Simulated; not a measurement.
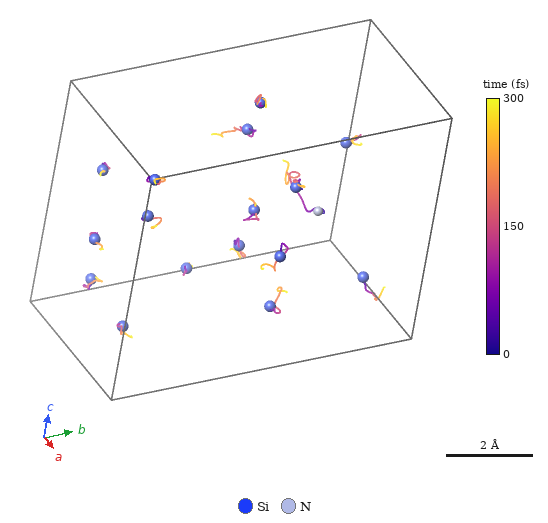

A Born-Oppenheimer molecular dynamics run of Si with an interstitial N (17 atoms in the cell), 300 fs long. Lines trace each atom's path, coloured by time; spheres stand at the starting positions. Seen slightly off an axis in the reduced simulation cell.

Level of theory: DFT PBE, scalar-relativistic, plane waves, PAW. Set-up: plane-wave cutoff 200 eV; k-point mesh 2 × 2 × 2; Fermi-Dirac smearing 0.02 eV; spin collinear; low-accuracy preset; Langevin thermostat (NVT); set temperature 600 K; time step 1.5 fs; friction 0.005 per fs.

How do the atoms move?

Root-mean-square distances from the starting positions over the second half, with the common drift of all atoms taken out: N 1.19 Å, Si 0.35 Å. Against the typical shortest distance between atoms in the first frame, about 2.3 Å these are large excursions, but over 300 fs one can't yet tell strong vibration from the start of diffusion. Bond changes: one N–Si bond forms at about 94 fs; one N–Si bond breaks at about 100 fs; one Si–Si bond breaks at about 278 fs. The mean temperature in the second half is 698 K (standard deviation 112 K). The potential energy in the second half lies on average 22.8 meV per atom above the first frame. The plane-wave cutoff is below what these potentials need, so energies and forces are off.

Limits of the set-up: the k-point mesh may be coarse for a cell with partly filled bands; the cutoff lies below the recommended one; the program's low-accuracy preset was used; the periodic images lie only 7.7 Å apart, so the values are limited by the cell's size.

The run took 6.7 min on 1 thread of Arm Neoverse V2 (shared host), peak memory 0.37 GiB.

PAW datasets: the set soft_1.
